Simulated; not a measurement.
# What a change does: band-structure calculation on CuO

System: CuO (P6₃mc, 4 atoms in the cell).
Method of run 1: DFT, PBE, all-electron LAPW, scalar-relativistic, no spin polarisation.

Text and figures count atoms from 1; the logs count them from 0 in places.

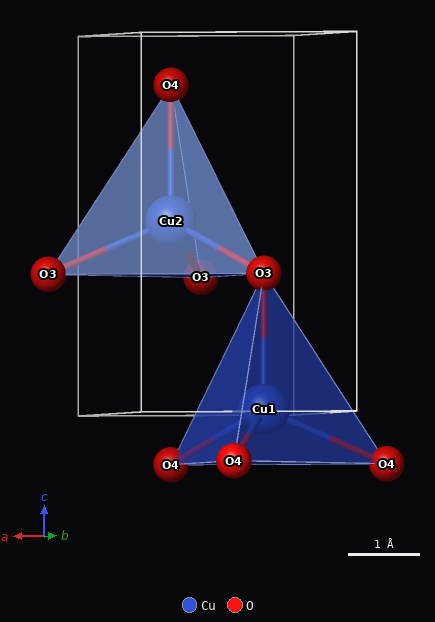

Figure 1. The structure as given in the input (polyhedral view of the cell of the calculation, seen at an oblique angle; polyhedra are completed across the faces of the cell; atoms are numbered from 1 in the order of the input).

**Input file, run 1**
```yaml
crystal:
  lattice:
    - [3.147943798, 0.0, 0.0]
    - [-1.573971899, 2.7261992987, 0.0]
    - [0.0, 0.0, 5.3860353229]
  atoms:
    - { symbol: Cu, position: [0.3333333333, 0.6666666667, 0.0088223458] }
    - { symbol: Cu, position: [0.6666666667, 0.3333333333, 0.5088223458] }
    - { symbol: O, position: [0.3333333333, 0.6666666667, 0.3671776542] }
    - { symbol: O, position: [0.6666666667, 0.3333333333, 0.8671776542] }
kpoints:
  mp_grid: { grid: [13, 13, 7] }
  band_path:
    path:
      - [0.0, 0.0, 0.0]
      - [0.5, 0.0, 0.0]
      - [0.3333333333, 0.3333333333, 0.0]
      - [0.0, 0.0, 0.0]
      - [0.0, 0.0, 0.5]
      - [0.5, 0.0, 0.5]
      - [0.3333333333, 0.3333333333, 0.5]
      - [0.0, 0.0, 0.5]
      - [0.5, 0.0, 0.5]
    npoints: 14
scf:
  occupations: { method: fermi_dirac, width: 0.05 }
hamiltonian:
  xc: pbe
  pseudopotentials: { kind: all_electron, lapw: { basis_error: 0.001 } }
output:
  forces: true
  stress: true
  eigenvalues: true
  populations: true
  dos: { projected: true, de: 0.2, e_range: [-14, 8] }
```

Launched with:
```bash
dft run input.yaml --threads 1 --pin off --max-ram 4096MiB --backend cpu --events-out ev --progress --plain --runs-dir out
```

Hardware: 1 thread of AMD EPYC (Zen 3), 128 GiB of memory available, shared host.

**Output, shortened to warnings, some set-up lines, iterations and results (run 1)**
```
Basis set: ecut = 449.5457424446362 eV, 1015 PW (Γ), exchange–correlation at level 2
Symmetry: 12 space group operations
k-points: 84 of 1183 (time reversal used)
Initial density: superposition of atomic densities (chi_scale 0.1, normalization cell, long waves kept (reshape's long-wave potential 0.00 eV rms))
[...]
SCF iter   1: F=—  HF=-94168.147656 eV  |F-HF|=—  |Δ(HF+E_count)|=         —  Δρ=1.55e-1  dr2=1.29e1  ethr=2.39e-2  ⟨swp⟩=2.0  Hψ=17472  notcnv=0
SCF iter   2: F=—  HF=-94164.456451 eV  |F-HF|=—  |Δ(HF+E_count)|=    3.69e0  Δρ=1.02e-1  dr2=5.52e0  ethr=2.39e-2  ⟨swp⟩=2.0  Hψ=8316  notcnv=0
SCF iter   3: F=—  HF=-94162.484204 eV  |F-HF|=—  |Δ(HF+E_count)|=    1.97e0  Δρ=3.70e-2  dr2=7.08e-1  ethr=1.02e-2  ⟨swp⟩=2.0  Hψ=8485  notcnv=0
SCF iter   4: F=—  HF=-94162.044211 eV  |F-HF|=—  |Δ(HF+E_count)|=         —  Δρ=9.17e-3  dr2=3.78e-2  ethr=6.98e-5  ⟨swp⟩=2.0  Hψ=14173  notcnv=0
SCF iter   5: F=—  HF=-94162.061784 eV  |F-HF|=—  |Δ(HF+E_count)|=   1.76e-2  Δρ=2.17e-3  dr2=2.26e-3  ethr=6.98e-5  ⟨swp⟩=2.0  Hψ=8484  notcnv=0
SCF iter   6: F=—  HF=-94162.060506 eV  |F-HF|=—  |Δ(HF+E_count)|=   1.28e-3  Δρ=6.27e-4  dr2=2.05e-4  ethr=4.19e-6  ⟨swp⟩=2.0  Hψ=8039  notcnv=0
SCF iter   7: F=—  HF=-94162.060480 eV  |F-HF|=—  |Δ(HF+E_count)|=   2.61e-5  Δρ=6.81e-5  dr2=1.53e-6  ethr=3.80e-7  ⟨swp⟩=2.0  Hψ=8039  notcnv=0
SCF iter   8: F=—  HF=-94162.060483 eV  |F-HF|=—  |Δ(HF+E_count)|=   2.22e-6  Δρ=2.00e-5  dr2=1.69e-7  ethr=2.83e-9  ⟨swp⟩=3.0  Hψ=8629  notcnv=0
SCF iter   9: F=-94162.060483 eV  HF=-94162.060483 eV  |F-HF|=2.72e-9  |Δ(HF+E_count)|=   8.72e-8  Δρ=3.19e-6  dr2=2.79e-9  ethr=3.13e-10  ⟨swp⟩=3.0  Hψ=8233  notcnv=0
SCF 1 converged in 9 iterations: F = -94162.060483 eV  dr2 = 2.79e-9
NSCF: frozen V_eff on 113 k-points
SCF converged after 9 iterations
Free energy (F): -94162.060483 eV
Harris-Foulkes:  -94162.060483 eV  (|F-HF|=2.72e-9)
Internal energy: -94162.020247 eV  (E = F + TS)
E sigma→0 (E₀):  -94162.040365 eV
Entropy (-TS):   -0.040236 eV (-10.059 meV/atom)
Fermi energy:    9.701831 eV
--- Per-component energies (eV) ---
  E_band       = -2942.144612
  E_kinetic    = 95703.176637
  E_xc         = -4142.700222
  E_electrostatic = -185722.496661  (all electrons and nuclei)
  E_smearing   = -0.040236  (= −TS)
  E_closure    = 0.000000  (closes the sum)
  E_atoms      = -94142.871920  (free atoms, spherical and without spin; not in F)
  Σ components = -94162.060483   (vs F -94162.060483, Δ=0.00e0)
  Basis errors (estimates in eV, not in F): energy 4.3e-4 per atom: plane waves 4.0e-4 (2.4e-4 summed), levels above the bands 7.0e-87, relativity 1.1e-7, radial functions 3.7e-5, core shells 8.2e-9; eigenvalues (radial functions only) 2.7e-6; not estimated: angular momenta, meshes, grids; target …
--- Forces (eV/Å), atoms counted from 1 ---
  atom   1  Cu     0.00000000     0.00000000     0.00050631
  atom   2  Cu     0.00000000    -0.00000000     0.00050631
  atom   3  O      0.00000000     0.00000000    -0.00051255
  atom   4  O     -0.00000000    -0.00000000    -0.00051255
  max |Σ_I F_I| component: 1.25e-5 eV/Å
--- Stress (GPa, compression-positive) ---
        0.014198      -0.000000      -0.000000
       -0.000000       0.014198       0.000000
        0.000000       0.000000       0.047638
  P = ⅓ Tr σ = 0.0253 GPa (0.253 kbar)
--- Löwdin populations: 4 sites ---
  site symbol       q [e]
     0     Cu     27.8925
     1     Cu     27.8925
     2      O      8.9588
     3      O      8.9588
  spilling = 0.004020 (of n_electrons = 74.000000)
```

The input of run 2 differs as follows (lines with − go, lines with + come):
```diff
-  mp_grid: { grid: [13, 13, 7] }
+  mp_grid: { grid: [9, 9, 5] }
-  xc: pbe
+  xc: rpbe
-  dos: { projected: true, de: 0.2, e_range: [-14, 8] }
```

Predict how the results change.

The total energies belong to different methods, so their difference says nothing on which is more stable or more accurate. The pressure goes from 0.03 to 4.80 GPa. The largest force goes from 0.001 to 0.023 eV/Å. The functional changes from PBE to RPBE. The number of SCF iterations is the same. The irreducible k-points go from 84 to 36. On the same kind of shared host run 2 took about 0.63 times as long.

**Output, shortened to warnings, some set-up lines, iterations and results (run 2)**
```
Basis set: ecut = 449.4722360520612 eV, 1015 PW (Γ), exchange–correlation at level 2
Symmetry: 12 space group operations
k-points: 36 of 405 (time reversal used)
Initial density: superposition of atomic densities (chi_scale 0.1, normalization cell, long waves kept (reshape's long-wave potential 0.00 eV rms))
[...]
SCF iter   1: F=—  HF=-94182.186598 eV  |F-HF|=—  |Δ(HF+E_count)|=         —  Δρ=1.57e-1  dr2=1.32e1  ethr=2.44e-2  ⟨swp⟩=2.0  Hψ=7482  notcnv=0
SCF iter   2: F=—  HF=-94178.321478 eV  |F-HF|=—  |Δ(HF+E_count)|=    3.87e0  Δρ=1.03e-1  dr2=5.60e0  ethr=2.44e-2  ⟨swp⟩=2.0  Hψ=3564  notcnv=0
SCF iter   3: F=—  HF=-94176.342309 eV  |F-HF|=—  |Δ(HF+E_count)|=    1.98e0  Δρ=3.60e-2  dr2=6.71e-1  ethr=1.04e-2  ⟨swp⟩=2.0  Hψ=3636  notcnv=0
SCF iter   4: F=—  HF=-94175.942676 eV  |F-HF|=—  |Δ(HF+E_count)|=         —  Δρ=8.95e-3  dr2=3.64e-2  ethr=6.72e-5  ⟨swp⟩=2.0  Hψ=6073  notcnv=0
SCF iter   5: F=—  HF=-94175.972453 eV  |F-HF|=—  |Δ(HF+E_count)|=   2.98e-2  Δρ=2.00e-3  dr2=1.80e-3  ethr=6.72e-5  ⟨swp⟩=3.0  Hψ=3714  notcnv=0
SCF iter   6: F=—  HF=-94175.971074 eV  |F-HF|=—  |Δ(HF+E_count)|=   1.38e-3  Δρ=6.28e-4  dr2=1.91e-4  ethr=3.34e-6  ⟨swp⟩=2.1  Hψ=3451  notcnv=0
SCF iter   7: F=—  HF=-94175.971113 eV  |F-HF|=—  |Δ(HF+E_count)|=   3.85e-5  Δρ=1.24e-4  dr2=7.15e-6  ethr=3.53e-7  ⟨swp⟩=3.0  Hψ=3567  notcnv=0
SCF iter   8: F=—  HF=-94175.971118 eV  |F-HF|=—  |Δ(HF+E_count)|=   4.72e-6  Δρ=2.93e-5  dr2=3.96e-7  ethr=1.32e-8  ⟨swp⟩=3.0  Hψ=3558  notcnv=0
SCF iter   9: F=-94175.971118 eV  HF=-94175.971118 eV  |F-HF|=7.35e-9  |Δ(HF+E_count)|=   3.28e-7  Δρ=3.69e-6  dr2=3.46e-9  ethr=7.33e-10  ⟨swp⟩=3.0  Hψ=3880  notcnv=0
SCF 1 converged in 9 iterations: F = -94175.971118 eV  dr2 = 3.46e-9
NSCF: frozen V_eff on 113 k-points
SCF converged after 9 iterations
Free energy (F): -94175.971118 eV
Harris-Foulkes:  -94175.971118 eV  (|F-HF|=7.35e-9)
Internal energy: -94175.932044 eV  (E = F + TS)
E sigma→0 (E₀):  -94175.951581 eV
Entropy (-TS):   -0.039074 eV (-9.768 meV/atom)
Fermi energy:    9.880583 eV
--- Per-component energies (eV) ---
  E_band       = -2935.736023
  E_kinetic    = 95721.774832
  E_xc         = -4157.734456
  E_electrostatic = -185739.972420  (all electrons and nuclei)
  E_smearing   = -0.039074  (= −TS)
  E_closure    = 0.000000  (closes the sum)
  E_atoms      = -94158.475281  (free atoms, spherical and without spin; not in F)
  Σ components = -94175.971118   (vs F -94175.971118, Δ=0.00e0)
  Basis errors (estimates in eV, not in F): energy 4.3e-4 per atom: plane waves 4.0e-4 (2.4e-4 summed), levels above the bands 2.1e-86, relativity 3.6e-7, radial functions 3.6e-5, core shells 8.1e-9; eigenvalues (radial functions only) 2.7e-6; not estimated: angular momenta, meshes, grids; target …
--- Forces (eV/Å), atoms counted from 1 ---
  atom   1  Cu    -0.00000000     0.00000000     0.02325681
  atom   2  Cu     0.00000000    -0.00000000     0.02325681
  atom   3  O      0.00000000     0.00000000    -0.02325729
  atom   4  O     -0.00000000    -0.00000000    -0.02325729
  max |Σ_I F_I| component: 9.46e-7 eV/Å
--- Stress (GPa, compression-positive) ---
        4.674380       0.000000      -0.000000
        0.000000       4.674380      -0.000000
        0.000000       0.000000       5.060319
  P = ⅓ Tr σ = 4.8030 GPa (48.030 kbar)
--- Löwdin populations: 4 sites ---
  site symbol       q [e]
     0     Cu     27.8844
     1     Cu     27.8844
     2      O      8.9692
     3      O      8.9692
  spilling = 0.003957 (of n_electrons = 74.000000)
```

**The two runs side by side**

| quantity | run 1 | run 2 |
| --- | --- | --- |
| outcome | converged | converged |
| free energy per atom (eV) | −23540.5151 | −23543.9928 |
| energy per atom, smearing taken to zero (eV) | −23540.5101 | −23543.9879 |
| pressure (GPa) | 0.03 | 4.80 |
| largest force (eV/Å) | 0.001 | 0.023 |
| SCF iterations | 9 | 9 |
| irreducible k-points | 84 | 36 |
| plane waves at Γ | 1015 | 1015 |
| wall time (shared host) | 2.3 min | 87 s |

For both runs: The run has no spin polarisation, so a magnetic state may lie lower. For run 2: These settings are looser than, or depart from, a standard set-up, so the numbers are not reference values for this system.
